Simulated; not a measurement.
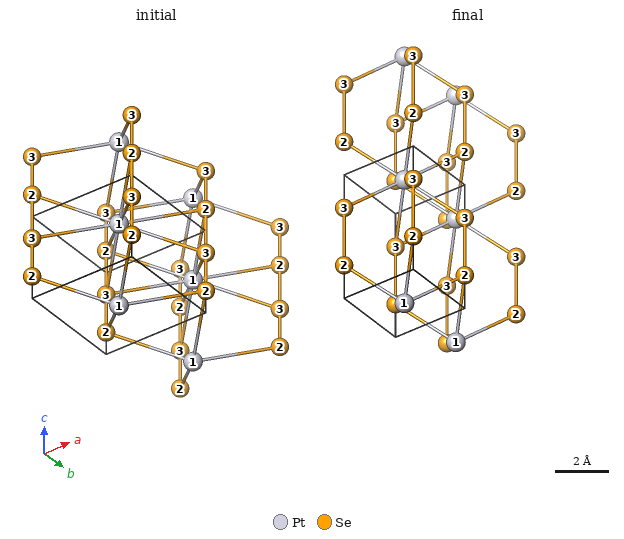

The structure of solid PtSe2 (a generated structure, set up in P4/mmm) (coarse preliminary run) before (left) and after (right) a relaxation, at one scale.

The picture is a ball-and-stick view of the cell of the calculation, repeated 1 × 2 × 2 with one cell outlined, seen from a free direction.

Method: DFT PBE, scalar-relativistic, plane waves, PAW. (plane-wave cutoff 420 eV; k-point mesh 4 × 4 × 4; occupations gaussian; smearing width 0.1 eV; no spin polarisation; cell and atoms relaxed; force threshold 0.04 eV/Å; at most 70 steps)

Question: Describe what moved and what it gained.

Answer: No atom moves by more than 0.005 Å relative to the cell. Cell: a = b 4.747 → 3.297 Å (−30.5 %), c 3.779 → 5.706 Å (+51.0 %). Volume −27.1 %. Near-neighbour distances that change, for instance: Se2–Se2 4.747 → 3.297 Å, Se2–Se3 2.026 → 3.054 Å, Se2–Se3 (another image) 1.753 → 2.653 Å, Pt1–Se2 3.506 → 2.787 Å. Near contacts open, among them: Se2–Se3 (2.03 → 3.05 Å). The space group stays P4/mmm (No. 123). The energy falls by 3537 meV per atom in 19 accepted moves (21 points after the start). The largest force component goes from 15 to 0.0098 eV/Å. Pressure: 36.23 GPa at the start and 0.17 GPa at the end. The SCF was repeated twice at an unchanged geometry on a basis and grid sized afresh for the cell, which shifted the energy by 91.3 meV per atom at most. The run took 64 s on 1 thread of Arm Neoverse V1, on a shared host, peak memory 0.36 GiB.

Limits of the set-up: the k-point mesh may be coarse for a cell with partly filled bands.
